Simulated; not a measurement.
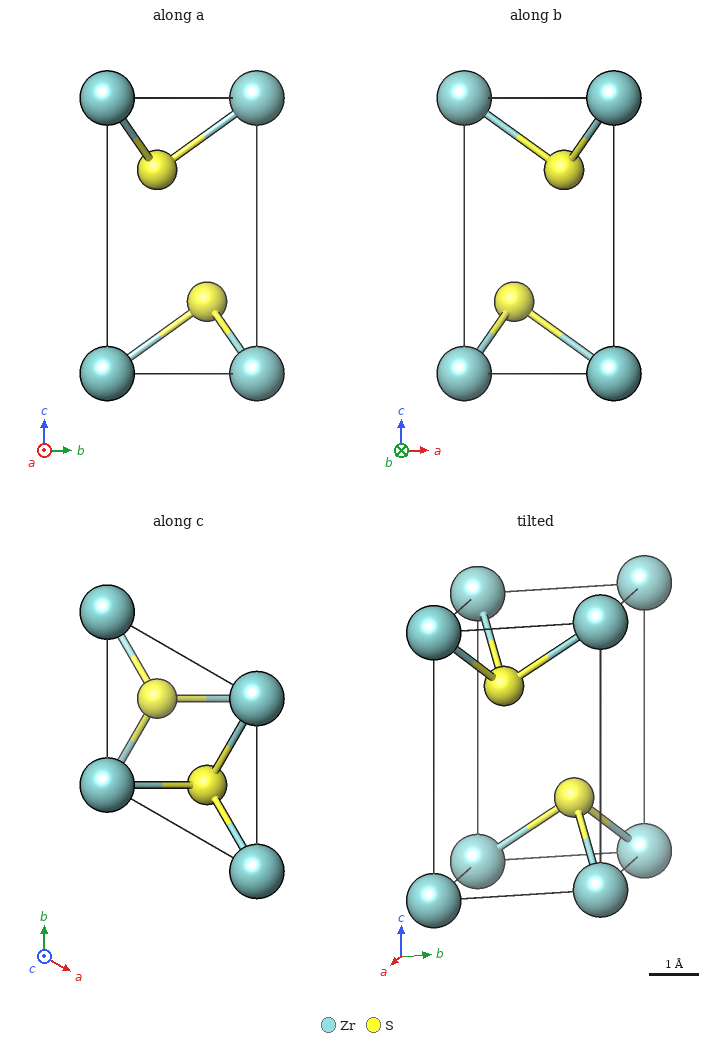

View along the a axis, along the b axis, along the c axis and slightly off an axis, drawn as a ball-and-stick model. Thin lines show the conventional unit cell, with boundary atoms drawn in all their periodic places.

Lattice parameters: a = 3.564 Å, b = 3.564 Å, c = 5.681 Å, α = 90.00°, β = 90.00°, γ = 120.00°. Put a along x and b in the xy plane.

**Convert the drawing into a POSCAR file, with free fractional coordinates to two decimals.**

```
Zr S
1.0
     3.564    0.000    0.000
    -1.782    3.087    0.000
     0.000    0.000    5.681
Zr S
1 2
Direct
  0.00 0.00 0.00
  0.3333 0.6667 0.26
  0.6667 0.3333 0.74
```

The starting point was a structure type filled with these elements by a generator (whether the compound takes this form wasn't checked). The cell was then strained or its atoms displaced on purpose. An electronic-structure calculation with the program was run on it.

At this level of theory the cell isn't at rest (compressed, at 5 GPa), so its distances can differ from those at equilibrium, the more so the softer the solid.

The HSE06 single point behind this (3 atoms in its input) took 1.7 min of wall time on 2 threads (processor not recorded). The program was a development build.
